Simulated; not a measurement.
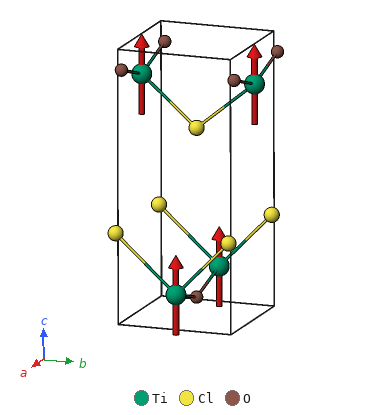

We look at a ball-and-stick model of the crystal slightly off an axis. Thin lines show the simulation cell, with boundary atoms drawn in all their periodic places. Arrows are the site magnetic moments above 0.25 μB (those induced on non-metal atoms are left out); longer means larger, in their computed directions (spin part only); red points roughly along the largest moment (counted as +), blue roughly against it and purple across it.

This is the lowest state found for TiClO. All computed values are from the program, DFT, PAW plane waves, r2SCAN, spin-orbit. Settings: E_cut = 500 eV, a 5×5×3 k-point mesh, Fermi-Dirac smearing of 0.09 eV, spinor wavefunctions.

Name the magnetic order and give the moments.

Answer. Ferromagnetic (within this cell). Site moments: 2 Ti +0.8 μB. The net spin moment of the whole cell is 2.0 μB, including what lies between the atoms and on sites without an arrow.

The geometry is that of a known structure type with the cell strained and the atoms shaken on purpose, without relaxation. The program was used for an electronic-structure calculation on it.

At this level of theory the cell isn't at rest (force components up to 3.9 eV/Å), so its distances can differ from those at equilibrium, the more so the softer the solid, and its magnetic state may change on relaxation.

The run behind this (6 atoms in its input) took 4.4 min of wall time on 2 threads of Arm Neoverse V1. The command was `dft run input.yaml --threads 2 --pin off --max-ram 5120MiB --backend cpu --events-out ev --progress --plain --runs-dir out`. The host was shared, and the program was a development build.
